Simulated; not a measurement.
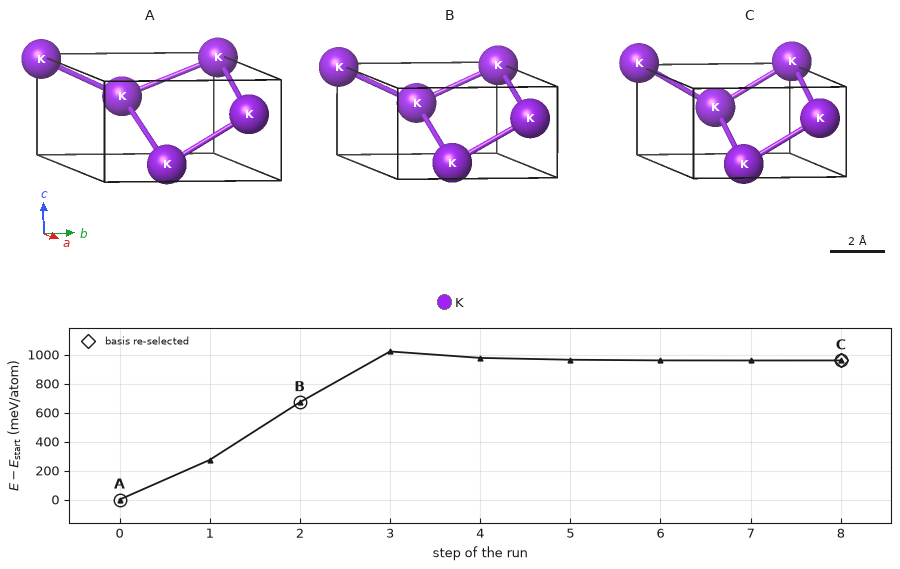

Frames of a relaxation of a crystal of K (a generated structure, set up in P1), marked on the history of the run. The picture is a ball-and-stick view of the cell of the calculation, seen slightly off an axis.

The start is a swapped structure.

The calculation used DFT, PAW plane waves, PBE.

The input:
```yaml
crystal:
  lattice:
    - [-2.71442426, 2.71441421, 5.42881635]
    - [2.71438003, -2.71437199, 5.42877313]
    - [2.7143931, 2.71438405, 0.0]
  atoms:
    - { symbol: K, position: [0.048198, 0.005753, 0.964045] }
    - { symbol: K, position: [0.042044, 0.465559, 0.58579] }
    - { symbol: K, position: [0.549543, 0.990474, 0.536189] }
    - { symbol: K, position: [0.558192, 0.521606, 0.047689] }
kpoints:
  mp_grid: { grid: [3, 3, 5], shift: [0.5, 0.5, 0.0] }
magnetization:
  spin_polarized: false
scf:
  occupations: { method: fermi_dirac }
  lower_state_search: "off"
hamiltonian:
  pseudopotentials: { kind: paw }
  xc: pbe
basis:
  ecutwfc: 420
  fft_grid_basis: typed
relax:
  max_steps: 40
  cell: { p_target: 20.0 }
output:
  forces: true
  stress: true
  eigenvalues: true
  bader: true
  populations: true
  elf: true
  write_potential: true
  volumetric_format: npy
  dos:
    e_range: [-12, 8]
    de: 0.05
    projected: { site_lists: { K: [K] } }
  write_density: true
checkpoint:
  read: saved_state
```

Command:
```bash
dft run input.yaml --threads 2 --pin off --max-ram 2560MiB --backend cpu --events-out ev --progress --plain --runs-dir out
```

> What happens along the run?

Over 7 accepted moves (8 points after the start) the energy rises by 960 meV per atom. With the target pressure of 20 GPa, the enthalpy E + pV changes by −673 meV per atom. The largest force component goes from 0.52 to 0.00015 eV/Å. The pressure goes from 6.87 to 20.01 GPa. At 1 point the geometry stayed and the basis and grid were re-selected for the new cell (energy shift of 0.2 meV per atom at most each time). K2 moves most relative to the cell: 0.26 Å roughly along [0 2 −3]. The volume changes by −32.7 %, with a 6.649 → 5.746 Å (−13.6 %), b 6.649 → 5.747 Å (−13.6 %), c 3.839 → 3.428 Å (−10.7 %), γ 70.5° → 72.0°. Near-neighbour distances that change, for instance: K1–K2 4.324 → 3.345 Å, K2–K4 4.127 → 3.346 Å, K3–K4 4.058 → 3.346 Å, K3–K4 (another image) 4.016 → 3.345 Å. New near contacts form: K1–K2 (4.32 → 3.35 Å). The space group (tolerance 0.01 Å) goes from P1 (No. 1) to Immm (No. 71). Cost: 23 s on 2 threads of Intel(R) Xeon(R) 6975P-C (Granite Rapids), with other jobs on the host, peak memory 0.43 GiB. Energy changes below include the shifts from bases selected anew. From step 0 to 2: K2 moves most (0.12 Å), volume −26.1 %, energy +672 meV per atom. From step 2 to 8: K1 moves most (0.20 Å), volume −8.9 %, energy +288 meV per atom.

```csv
step,"E − E(0), meV/atom","largest force component, eV/Å","pressure, GPa","volume, Å³/atom",note
0,0.00,0.5243,6.87,39.999,
1,273.90,0.3643,10.66,34.556,
2,671.81,0.1328,15.99,29.562,
3,1022.22,0.0198,20.87,26.433,
4,977.73,0.0129,20.22,26.786,
5,965.04,0.0021,20.07,26.878,
6,960.55,0.0007,20.01,26.914,
7,960.02,0.0002,20.02,26.917,
8,960.24,0.0002,20.01,26.917,"same geometry, new basis"
```
